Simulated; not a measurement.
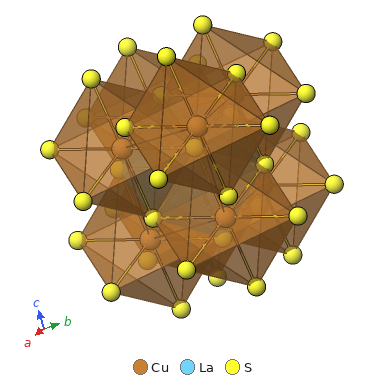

System: LaCuS₂, space group R-3m (No. 166) (cell built by us, not taken from a database). The picture shows the cell.

Input file:
```
crystal:
  lattice:
    - [2.0659896046, 1.1927996543, 5.7030646437]
    - [-2.0659896046, 1.1927996543, 5.7030646437]
    - [0.0, -2.3855993087, 5.7030646437]
  atoms:
    - { symbol: Cu, position: [1.0, 0.0, 0.0] }
    - { symbol: La, position: [0.5, 0.5, 0.5] }
    - { symbol: S, position: [0.2596595099, 0.2596595099, 0.2596595099] }
    - { symbol: S, position: [0.7403404901, 0.7403404901, 0.7403404901] }
kpoints:
  mp_grid: { grid: [6, 6, 6] }
hamiltonian:
  xc: pbe
scf:
  occupations: { method: fixed }
dielectric: {}
```

Calculation: Born effective charges by linear response at the zone centre, in units of the proton charge, Cartesian axes of the given cell; DFT, PBE, plane waves, PAW. Level: PBE, no spin polarisation.

periodic directions 3; potentials PAW; wave cutoff 420 eV; k mesh 6×6×6.

Describe the result: the mean Born effective charge of each atom. The cases: Cu; La; S 1; S 2.

The largest in size is that of La, 4.36 e, and the charges add up to 0.00 e. Cu is the most anisotropic: its diagonal components run from 0.82 to 1.65 e. The Born charge xx, in e, is 1.648 for Cu, 4.465 for La, −3.056 for S 1 and −3.056 for S 2. The Born charge zz, in e, is 0.823 for Cu, 4.154 for La, −2.489 for S 1 and −2.489 for S 2.

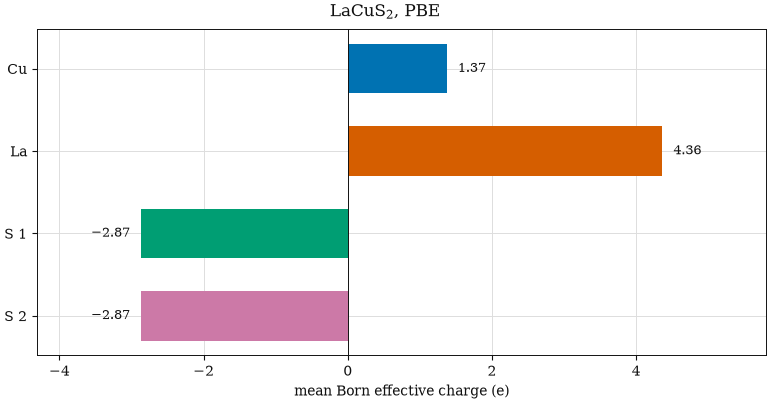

The run behind this (4 atoms in its input) took 91 s on 2 threads (processor not recorded). The program was a development build.
